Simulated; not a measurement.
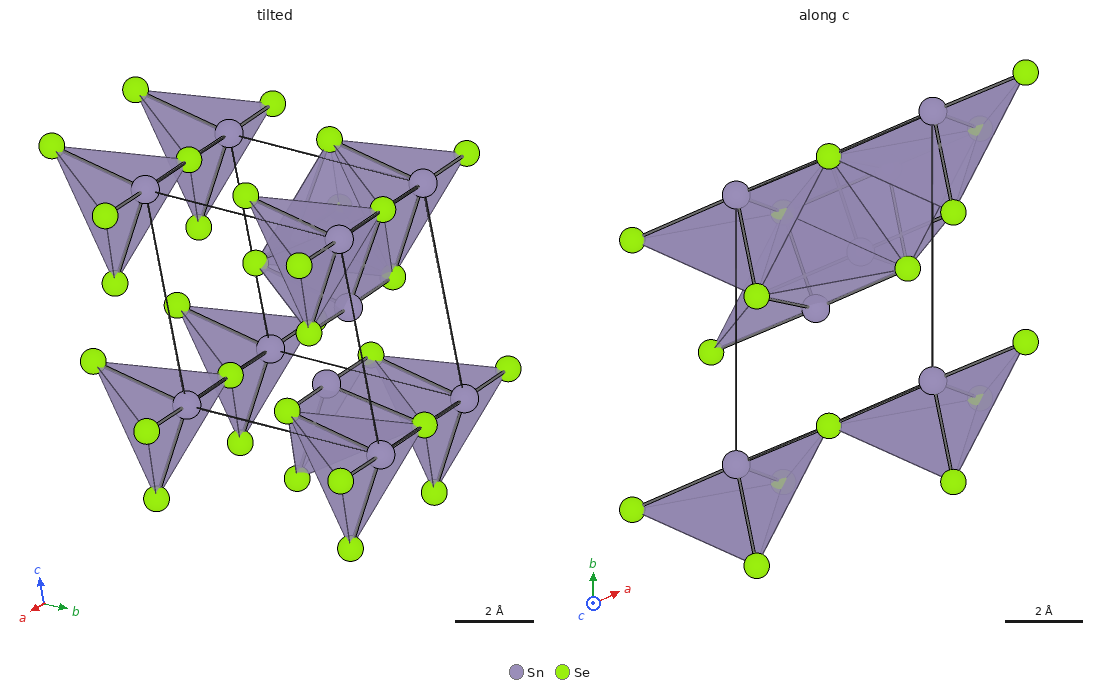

A polyhedral rendering, viewed slightly off an axis and along the c axis. The lines enclose the unit cell; boundary atoms appear with their images. A few atoms beyond the faces are included.

SnSe, a = 6.16 Å, b = 7.14 Å, c = 7.14 Å, α = 79.51°, β = 64.71°, γ = 64.76°.

Run with DFT PBE, scalar-relativistic, plane waves, PAW and these settings: 420 eV cutoff, k-points on a 6×4×4 grid, no spin polarisation.

### What is the band gap, if any?

A semiconductor at this level, with a gap of 0.99 eV on the k-mesh (the true edges may lie between mesh points, so the gap can be somewhat smaller).

The model was built from a structure type filled with these elements by a generator (whether the compound takes this form wasn't checked). The picture shows the end point of a geometry optimisation with the program, DFT PBE, scalar-relativistic, plane waves, PAW.

Run time: the PBE cell relaxation behind this (8 atoms in its input) took 3.2 min of wall time on 4 threads of Arm Neoverse V2, with a peak memory of 1.2 GiB. The host was shared, and the program was a development build.
